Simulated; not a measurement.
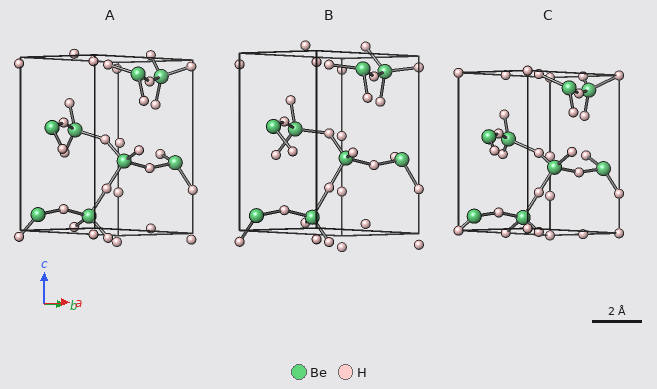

3 geometries from one relaxation of crystalline BeH2 (a generated structure, set up in Pccn) (coarse preliminary run), in shuffled order. The picture is a ball-and-stick view of the cell of the calculation (origin shifted), seen from a free direction.

Level of theory: DFT PBE, scalar-relativistic, plane waves, PAW. Set-up: plane-wave cutoff 420 eV; k-point mesh 6 × 4 × 4; occupations gaussian; smearing width 0.1 eV; no spin polarisation; cell and atoms relaxed; force threshold 0.04 eV/Å; at most 70 steps.

> Put them in the order of the run, from the start to the converged end.

C, A, B. They are steps 0, 2, 9, at +1282 meV per atom, +150 meV per atom relative to the last. The largest moves relative to the cell, 0.71 Å, are those of H atoms. Largest moves by element: H 0.71 Å, Be 0.06 Å. The drawn cell changes as follows: a 3.633 → 4.046 Å (+11.4 %), b 6.240 → 6.977 Å (+11.8 %), c 6.577 → 7.391 Å (+12.4 %); the volume changes by +40.0 %. Near-neighbour distances that change, for instance: Be–H 0.892 → 1.425 Å, Be–H 1.234 → 1.419 Å, Be–H 1.457 → 1.429 Å. Bond angles that change, for instance: Be–H–Be 159.1° → 123.6°, H–Be–H 127.9° → 102.2°, H–Be–H 131.0° → 107.0°. The space group stays Pccn (No. 56). Over 7 accepted moves (9 points after the start) the energy falls by 1282 meV per atom. Largest force component: 13 eV/Å at the start, 0.0053 eV/Å at the end. Pressure: 63.45 GPa at the start and −0.05 GPa at the end. At 2 points the geometry stayed and the basis and grid were re-selected for the new cell (energy shift of 6.6 meV per atom at most each time). The run took 3 min on 1 thread of Arm Neoverse V1 (shared host), peak memory 0.54 GiB.
